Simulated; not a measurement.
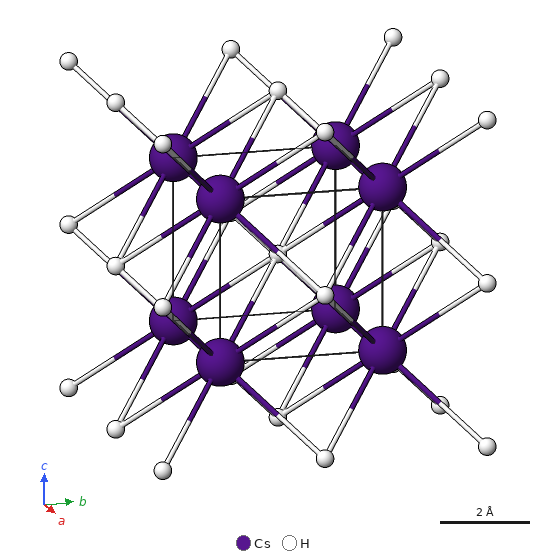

The image is a ball-and-stick drawing of a crystal, viewed slightly off an axis. Lines trace the edges of the conventional unit cell. Bonded atoms from the next cells complete the picture, in fainter colours.

CsH, caesium chloride (CsCl, B2) type, space group Pm-3m (No. 221), a = 3.813 Å, b = 3.813 Å, c = 3.813 Å, α = 90.00°, β = 90.00°, γ = 90.00°. Provenance: a structure type filled with these elements by a generator (whether the compound takes this form wasn't checked). Earlier steps of the study may have refined or changed the cell and positions. It was run through an electronic-structure code as a DFT input.

This one geometry was computed with an electronic-structure code (DFT, plane waves, PAW) at six levels of theory: PBE0, LDA, LC-wPBE, r2SCAN, dielectric-dependent PBE0 (fraction 1/eps_inf of PBE) and PBE. It was relaxed beforehand with r2SCAN.

Which level gives the highest pressure at this volume, and what does that say about its equilibrium volume?

Answer. Highest: PBE0 (0.2 GPa), LC-wPBE (0.0 GPa), r2SCAN (0.0 GPa), dielectric-dependent PBE0 (fraction 1/eps_inf of PBE) (0.1 GPa) and PBE (0.4 GPa), which points to the largest equilibrium volume. Lowest, with the smallest volume: LDA (-1.9 GPa). Levels within 0.5 GPa of each other can't be told apart.

How does the band gap change with the level of theory?

Answer. LDA: a gap of 2.31 eV, indirect; PBE: a gap of 2.68 eV, indirect; r2SCAN: a gap of 3.18 eV, direct; PBE0: a gap of 4.31 eV, indirect; dielectric-dependent PBE0 (fraction 1/eps_inf of PBE): a gap of 4.48 eV, indirect; LC-wPBE: a gap of 8.54 eV, indirect.

Collect the results in a table.

Answer.
| level | cutoff (eV) | k-mesh of the run's cell | gap (eV) | pressure (GPa) |
| --- | --- | --- | --- | --- |
| PBE0 | 420 | 4×4×4 | 4.31 | 0.2 |
| LDA | 420 | 6×6×6 | 2.31 | -1.9 |
| LC-wPBE | 420 | 4×4×4 | 8.54 | 0.0 |
| r2SCAN | 500 | 6×6×6 | 3.18 | 0.0 |
| dielectric-dependent PBE0 (fraction 1/eps_inf of PBE) | 420 | 4×4×4 | 4.48 | 0.1 |
| PBE | 420 | 6×6×6 | 2.68 | 0.4 |

Gaps are taken on the k-mesh, the band path or extra points of each run.

Timing: 6 timed runs behind this (inputs of 2 atoms) needed 1.8 to 57 s of wall time each (median 18 s), on 2 threads of Intel Xeon at 2.5 GHz (Skylake/Cascade Lake). Of these: LDA single point, 1.8 s; PBE band structure, 3.2 s; r2SCAN single point, 4.9 s; LC-wPBE single point, 31 s; PBE0 single point, 53 s. Launch command: `dft run input.yaml --threads 2 --pin off --max-ram 2211MiB --backend cpu --events-out ev --progress --plain --runs-dir out`. The times give a sense of scale, and aren't a controlled comparison. The hosts were shared, so the times are rough. The program was a development build.
